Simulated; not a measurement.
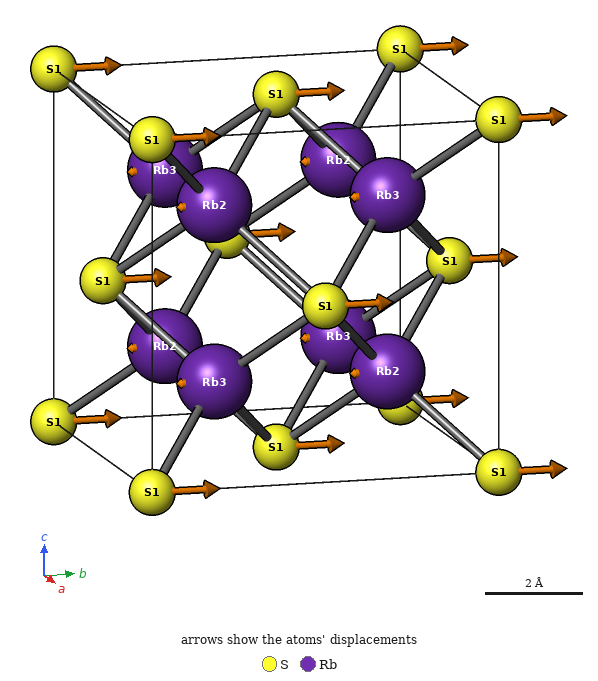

One vibrational mode of a crystal of Rb₂S (a generated structure) at a fixed volume at the zone centre. Displacements are drawn as orange arrows; their common scale and sign are arbitrary. A ball-and-stick model of the conventional cell (4 times the calculation's cell), seen slightly off an axis. Lengths and directions refer to the drawn axes.

Method: DFT PBEsol, scalar-relativistic, plane waves, PAW. Set-up: plane-wave cutoff 420 eV; k-point mesh 6 × 6 × 6; occupations fixed; no spin polarisation.

Frequencies are those without the non-analytic (LO–TO) term.

What mode is this, and where does it lie in the spectrum?

This is the T₁u mode (triply degenerate; one member of the set is drawn) at 166 cm⁻¹, the highest optical level, infrared-active by symmetry. The S sublattice moves against the Rb sublattice, along b; the kinetic energy is shared as S 84 %, Rb 16 %. Its infrared intensity is 10 (D/Å)²/amu for the set. The value is the transverse one; the longitudinal partner lies at 219 cm⁻¹.

Time and hardware: the PBEsol phonon run behind this took 30 s of wall time on one thread (processor not recorded). Command: `dft run input.yaml --threads 1 --pin off --max-ram 1228MiB --backend cpu --events-out ev --progress --plain --runs-dir out`. The program was a development build.
